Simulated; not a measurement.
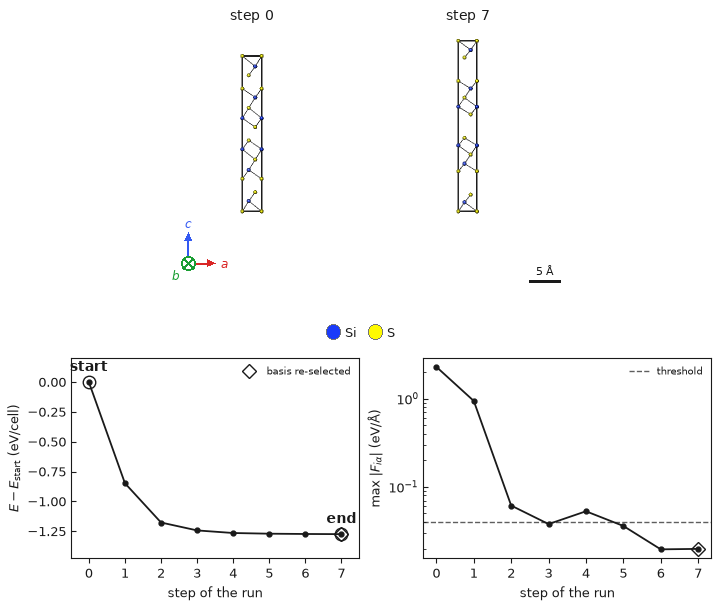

First and last geometry of a relaxation of crystalline Si2S3 (built on the tetradymite_166 type) (coarse preliminary run), with the history of the run. Style: ball-and-stick. Shown: the conventional cell (3 times the calculation's cell), along the b axis. Lengths and directions refer to the drawn axes.

Case: tetradymite type (R-3m, No. 166).

Computed with an electronic-structure code, DFT PBE, scalar-relativistic, plane waves, PAW.

Input
```yaml
crystal:
  lattice:
    - [1.803743946, 1.0413920528, 8.361268149]
    - [-1.803743946, 1.0413920528, 8.361268149]
    - [0.0, -2.0827841055, 8.361268149]
  atoms:
    - { symbol: Si, position: [0.4, 0.4, 0.4] }
    - { symbol: Si, position: [0.6, 0.6, 0.6] }
    - { symbol: S, position: [0.0, 0.0, 0.0] }
    - { symbol: S, position: [0.2095, 0.2095, 0.2095] }
    - { symbol: S, position: [0.7905, 0.7905, 0.7905] }
basis:
  ecutwfc: 420
kpoints:
  mp_grid: { grid: [6, 6, 6] }
hamiltonian:
  xc: pbe
scf:
  occupations: { method: gaussian, width: 0.1 }
  lower_state_search: "off"
output:
  forces: true
  stress: true
  eigenvalues: true
relax:
  adjacent_minimum: "off"
  f_tol: 0.04
  max_steps: 70
  cell: { stress_tol: 0.4 }
```

Run as
```bash
dft run input.yaml --threads 1 --pin off --max-ram 2560MiB --backend cpu --events-out ev --progress --plain --runs-dir out
```

Question: Read the history and describe the run.

Answer: It converged. The largest moves relative to the cell, 0.72 Å, are those of S4 and S5. S4 goes along +c. Largest moves by element: S 0.72 Å, Si 0.36 Å. The drawn cell changes as follows: a = b 3.607 → 3.467 Å (−3.9 %), c 25.084 → 27.540 Å (+9.8 %); the volume changes by +1.4 %. Near-neighbour distances that change, for instance: Si1–S5 2.529 → 2.342 Å, Si1–S3 2.671 → 2.488 Å. Among the angles between lasting bonds that change: S4–Si2–S4 91.0° → 95.5°, Si2–S4–Si2 91.0° → 95.5°, S3–Si2–S4 91.9° → 88.0°. The space group stays R-3m (No. 166). The energy falls by 1.274 eV per cell of the calculation in 6 accepted moves (7 points after the start). The largest force component goes from 2.3 to 0.02 eV/Å. Pressure: −9.84 GPa at the start and 0.09 GPa at the end. The SCF was repeated once at an unchanged geometry on a basis and grid sized afresh for the cell, which shifted the energy by 1.3 meV per cell of the calculation at most.

```csv
step,"E − E(0), meV/atom","largest force component, eV/Å","pressure, GPa","volume, Å³/atom",note
0,0.00,2.2896,-9.84,18.847,
1,-169.44,0.9417,-5.22,17.907,
2,-235.22,0.0614,1.71,17.042,
3,-248.46,0.0379,-0.35,18.062,
4,-252.80,0.0529,0.56,18.334,
5,-253.96,0.0361,0.25,18.721,
6,-254.44,0.0196,0.07,19.110,
7,-254.70,0.0198,0.09,19.110,"same geometry, new basis"
```

Limits of the set-up: without a dispersion correction the spacing of layers or molecules that only dispersion holds together is unreliable.

Time and hardware: the PBE cell relaxation behind this (5 atoms in its input) needed 25 s of wall time on one thread of Arm Neoverse V2, with a peak memory of 0.36 GiB. The host was shared with other jobs. The program was a development build.
